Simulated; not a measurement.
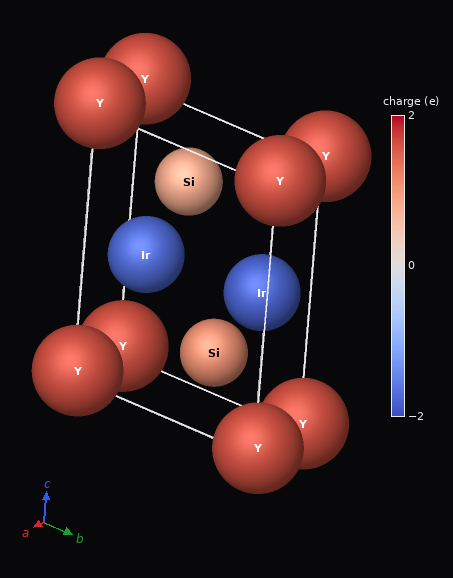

View slightly off an axis, drawn as a spheres-only model. The parallelepiped is the cell (the run's own, in a reduced setting). The atoms of this YSi2Ir2 cell are coloured by their Bader charge.

Theory: DFT, PAW plane waves, LDA+U. Numerical settings: plane-wave cutoff 420 eV, k-points about 0.35 Å⁻¹ apart, Fermi-Dirac smearing of 0.1 eV, U_eff = 1.30 eV on Ir d, collinear spins. The pressure of the cell is 19 GPa.

Question: Which atoms are positive and which negative?

Answer: Most positive: Y; most negative: Ir. Charges: about Y +1.6 e; Si +0.8 to +1.0 e; Ir -1.7 e.

The model is a known structure type with the cell strained and the atoms shaken on purpose; its atoms and cell weren't optimised. The program was used for an electronic-structure calculation on it.

At this level of theory the cell isn't at rest (compressed, at 19 GPa and force components up to 3.7 eV/Å), so its distances can differ from those at equilibrium, the more so the softer the solid.

Run time: the run behind this (5 atoms in its input) took 2 min of wall time on one thread (processor not recorded). The program was a development build.
